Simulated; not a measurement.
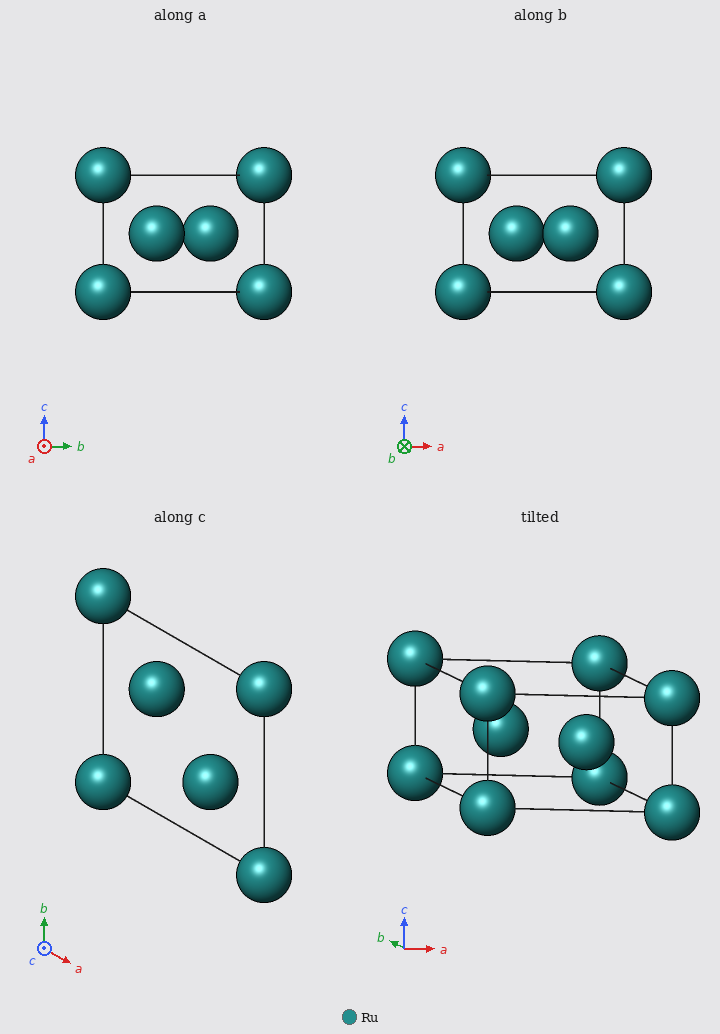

Spheres-only representation of a periodic structure, projected along the a axis, along the b axis, along the c axis and slightly off an axis. The parallelepiped is the conventional unit cell.

Lattice parameters: a = 4.4331 Å, b = 4.4331 Å, c = 2.7852 Å, α = 90.000°, β = 90.000°, γ = 120.000°.

Record the structure as a CIF with its space group and independent sites.

```cif
data_structure
_symmetry_space_group_name_H-M 'P 6/m m m'
_symmetry_Int_Tables_number 191
_cell_length_a 4.4331
_cell_length_b 4.4331
_cell_length_c 2.7852
_cell_angle_alpha 90.000
_cell_angle_beta 90.000
_cell_angle_gamma 120.000
_cell_volume 47.40
loop_
_atom_site_label
_atom_site_type_symbol
_atom_site_symmetry_multiplicity
_atom_site_Wyckoff_symbol
_atom_site_fract_x
_atom_site_fract_y
_atom_site_fract_z
_atom_site_occupancy
Ru1 Ru 1 a 0.0000 0.0000 0.0000 1
Ru2 Ru 2 d 0.3333 0.6667 0.5000 1
```

It goes back to a structure type filled with this element by a generator (whether the element takes this form wasn't checked). Earlier steps of the study may have refined or changed the cell and positions. An electronic-structure calculation with the program was run on it.

At this level of theory the cell isn't at rest (stretched, at -25 GPa), so its distances can differ from those at equilibrium, the more so the softer the solid.

Run time: a run of the PBE equation of state behind this (3 atoms in its input) took 22 s on 2 threads of Arm Neoverse V1, with a peak memory of 0.42 GiB. Command: `dft run input.yaml --threads 2 --pin off --max-ram 6144MiB --backend cpu --events-out ev --progress --plain --runs-dir out`. The host was shared, and the program was a development build.
